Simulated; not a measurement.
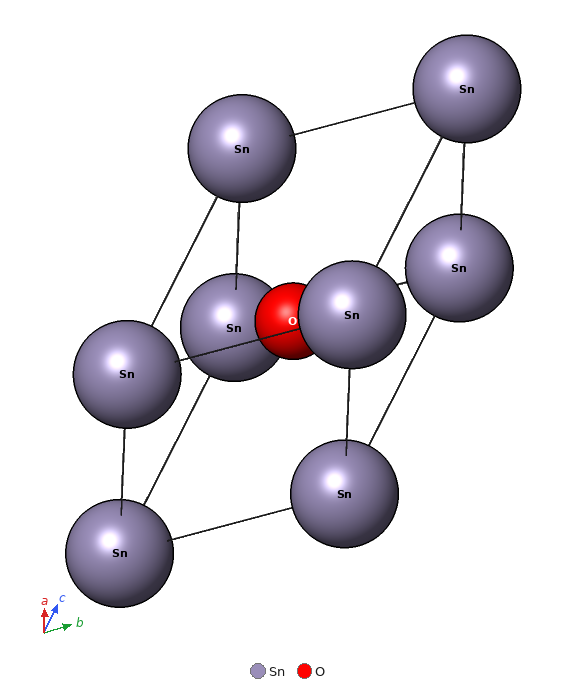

Shown here is a spheres-only view of the crystal, taken from a general direction. Atoms at the boundary of the simulation cell (the box) are drawn once for each face, edge or corner they touch.

The calculation's input:
```yaml
crystal:
  lattice:
    - [0.0, 2.5369732568, 2.5369732568]
    - [2.5892349059, 0.0, 2.5369732568]
    - [2.5892349059, 2.5369732568, 0.0]
  atoms:
    - { symbol: Sn, position: [0.0, 0.0, 0.0] }
    - { symbol: O, position: [0.5, 0.5, 0.5] }
kpoints:
  mp_grid: { grid: [6, 6, 6] }
  band_path:
    path:
      - [0.0, 0.0, 0.0]
      - [0.5, 0.0, 0.5]
      - [0.625, 0.25, 0.625]
      - [0.375, 0.375, 0.75]
      - [0.5, 0.5, 0.5]
      - [0.5, 0.25, 0.75]
      - [0.5, 0.425, 0.575]
    npoints: 1
hamiltonian:
  xc: hse06
scf:
  occupations: { method: fermi_dirac, width: 0.02 }
  n_extra_bands: 4
output:
  forces: true
  stress: true
  eigenvalues: true
```

Results below were computed with an electronic-structure code, DFT, HSE06, plane waves, PAW; the settings were plane-wave cutoff 420 eV, k-point mesh 6×6×6, Fermi-Dirac smearing of 0.02 eV, no spin polarisation.

### Is it conducting or gapped at this level?

A semiconductor at this level, with a gap of 0.27 eV, direct.

### What is the computed pressure?

The computed pressure is -2.2 GPa (stretched: it would shrink). The stress isn't hydrostatic: its largest component is 2.9 GPa in size.

Its origin is a structure type filled with these elements by a generator (whether the compound takes this form wasn't checked). The cell was then strained or its atoms displaced on purpose. It was run through an electronic-structure code as a DFT input.

Timing: the HSE06 single point behind this (2 atoms in its input) took 22 s of wall time on 4 threads (processor not recorded). The program was a development build.
